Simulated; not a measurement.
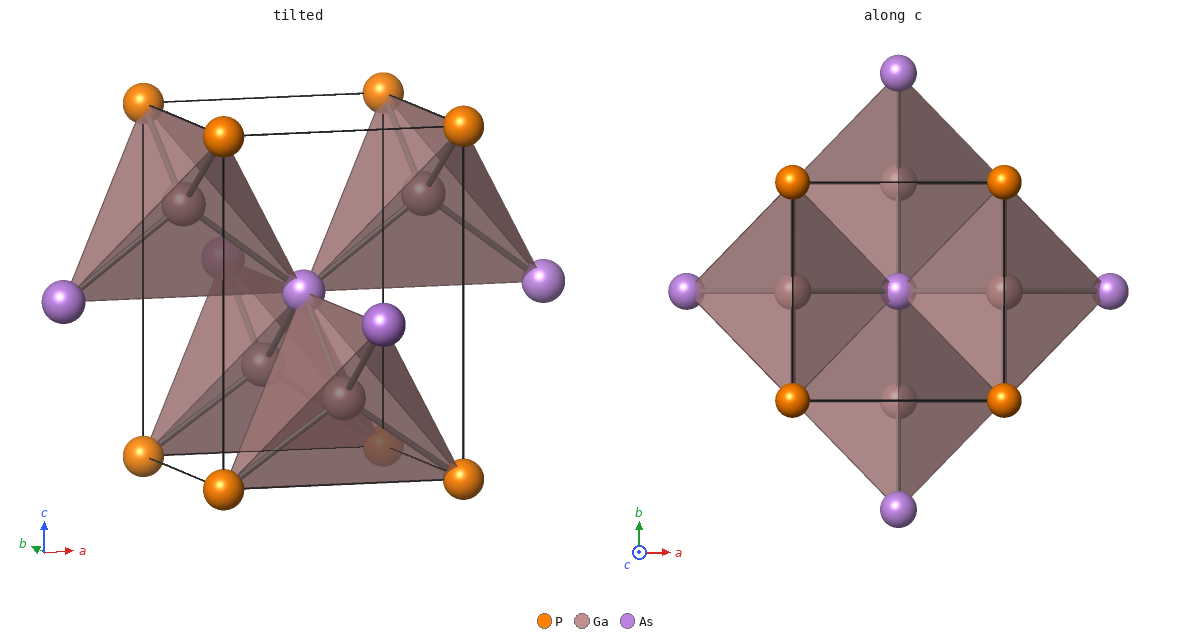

The image is a polyhedral drawing of a crystal, viewed slightly off an axis and along the c axis. Lines trace the edges of the conventional unit cell. A few atoms beyond the faces are included.

Ga2AsP, space group Pmm2 (No. 25), a = 3.931 Å, b = 4.050 Å, c = 5.553 Å, α = 90.00°, β = 90.00°, γ = 90.00°. It goes back to a structure type filled with these elements by a generator (whether the compound takes this form wasn't checked). The cell was then strained or its atoms displaced on purpose. It was run through an electronic-structure code as a DFT input.

This one geometry was computed with an electronic-structure code (DFT, plane waves, PAW) at three levels of theory: PBE, HSE06 and r2SCAN. It was relaxed with r2SCAN and then strained.

Which level gives the highest pressure at this volume, and what does that say about its equilibrium volume?

Answer. Highest: PBE (0.4 GPa), which points to the largest equilibrium volume. Lowest, with the smallest volume: r2SCAN (-2.2 GPa). Levels within 0.5 GPa of each other can't be told apart.

How does the band gap change with the level of theory?

Answer. PBE: a gap of 0.76 eV, direct; r2SCAN: a gap of 1.23 eV, direct; HSE06: a gap of 1.64 eV, direct.

Collect the results in a table.

Answer.
| level | cutoff (eV) | k-mesh of the run's cell | gap (eV) | pressure (GPa) |
| --- | --- | --- | --- | --- |
| PBE | 420 | 6×6×6 | 0.76 | 0.4 |
| HSE06 | 420 | 4×4×4 | 1.64 | -1.6 |
| r2SCAN | 500 | 6×6×6 | 1.23 | -2.2 |

Gaps are taken on the k-mesh, the band path or extra points of each run.

Wall times with 4 atoms in the input: PBE single point, 5.7 s; r2SCAN single point, 13 s; HSE06 single point, 64 s. They ran on 4 threads (processor not recorded). The times give a sense of scale, and aren't a controlled comparison. The program was a development build.
